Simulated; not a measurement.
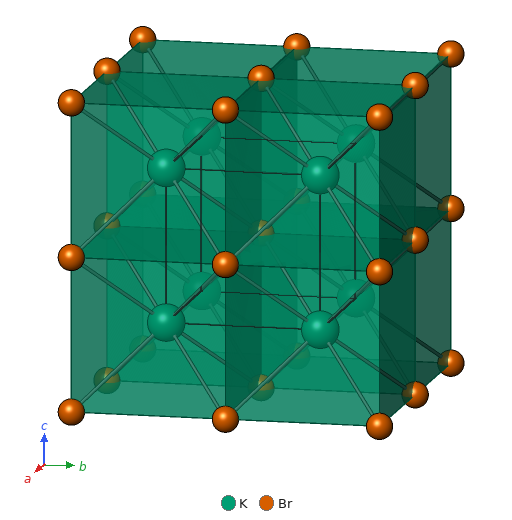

Figure: polyhedral view slightly off an axis. Thin lines show the unit cell, with boundary atoms drawn in all their periodic places. A few atoms beyond the faces are included.

KBr, a = 3.976 Å, b = 3.976 Å, c = 3.976 Å, α = 90.00°, β = 90.00°, γ = 90.29°. Strictly the space group is Cmmm (No. 65, within 0.01 Å). It is a distorted form of a primitive cubic structure, space group Pm-3m (No. 221) within 0.25 Å: caesium chloride (CsCl, B2) type. The structure comes from a structure type filled with these elements by a generator (whether the compound takes this form wasn't checked). The cell was then strained or its atoms displaced on purpose. A calculation with the program used it as input.

This one geometry was computed with an electronic-structure code (DFT, plane waves, PAW) at three levels of theory: r2SCAN, HSE06 and PBE. It was relaxed with r2SCAN and then strained.

Q: How does the band gap change with the level of theory?

A: PBE: a gap of 4.02 eV, indirect; r2SCAN: a gap of 4.77 eV, indirect; HSE06: a gap of 5.19 eV, indirect.

Q: Collect the results in a table.

A:
| level | cutoff (eV) | k-mesh of the run's cell | gap (eV) | pressure (GPa) |
| --- | --- | --- | --- | --- |
| r2SCAN | 500 | 6×6×6 | 4.77 | 0.0 |
| HSE06 | 420 | 4×4×4 | 5.19 | 0.5 |
| PBE | 420 | 6×6×6 | 4.02 | 0.8 |

Gaps are taken on the k-mesh, the band path or extra points of each run.

Wall-clock times with 2 atoms in the input: PBE single point, 1.7 s; r2SCAN single point, 3.9 s; HSE06 single point, 21 s. They ran on 4 threads of Arm Neoverse N1. Launch command: `dft run input.yaml --threads 4 --pin off --max-ram 3686MiB --backend cpu --events-out ev --progress --plain --runs-dir out`. Each time covers all that its run computed. The hosts were shared, so the times are rough. The program was a development build.
